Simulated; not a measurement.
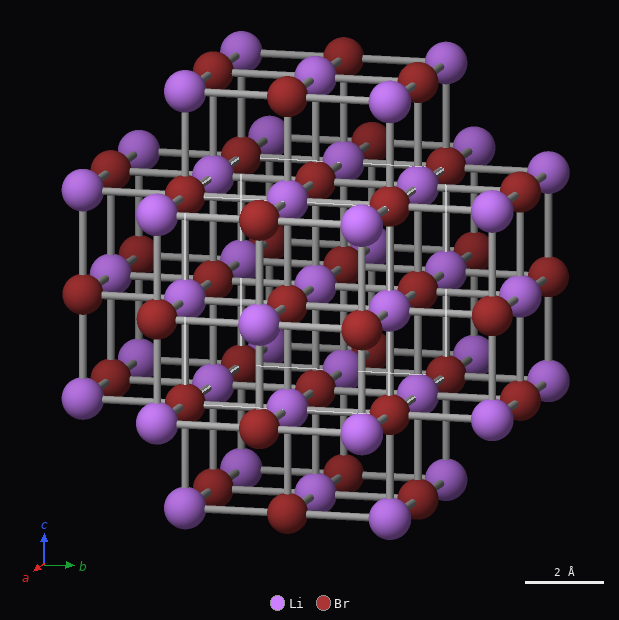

The image is a ball-and-stick drawing of a crystal, viewed slightly off an axis. Lines trace the edges of the conventional unit cell. Atoms just outside the outline that bond to atoms inside are added.

LiBr, rock salt (NaCl type), space group Fm-3m (No. 225), a = 5.508 Å, b = 5.508 Å, c = 5.508 Å, α = 90.00°, β = 90.00°, γ = 90.00°. The initial geometry was a structure type filled with these elements by a generator (whether the compound takes this form wasn't checked). Earlier steps of the study may have refined or changed the cell and positions. It went into a calculation with the program.

This one geometry was computed with an electronic-structure code (DFT, plane waves, PAW) at four levels of theory: PBE, PBEsol, r2SCAN and HSE06.

Question: How does the band gap change with the level of theory?

Answer: PBEsol: a gap of 4.75 eV, direct; PBE: a gap of 4.92 eV, direct; r2SCAN: a gap of 5.80 eV, direct; HSE06: a gap of 6.14 eV, direct.

Question: Collect the results in a table.

Answer:
| level | cutoff (eV) | k-mesh of the run's cell | gap (eV) | pressure (GPa) |
| --- | --- | --- | --- | --- |
| PBE | 420 | 8×8×8 | 4.92 | 0.0 |
| PBEsol | 420 | 8×8×8 | 4.75 | -1.4 |
| r2SCAN | 500 | 8×8×8 | 5.80 | -0.4 |
| HSE06 | 420 | 6×6×6 | 6.14 | -0.5 |

Gaps are taken on the k-mesh, the band path or extra points of each run.

Wall times with 2 atoms in the input: PBEsol single point, 11 s; PBE single point, 11 s; r2SCAN single point, 14 s; HSE06 single point, 2.9 min. They ran on one thread of Arm Neoverse V1. Launch command: `dft run input.yaml --threads 1 --pin off --max-ram 2560MiB --backend cpu --events-out ev --progress --plain --runs-dir out`. Each time covers all that its run computed. The hosts were shared with other jobs. The program was a development build.
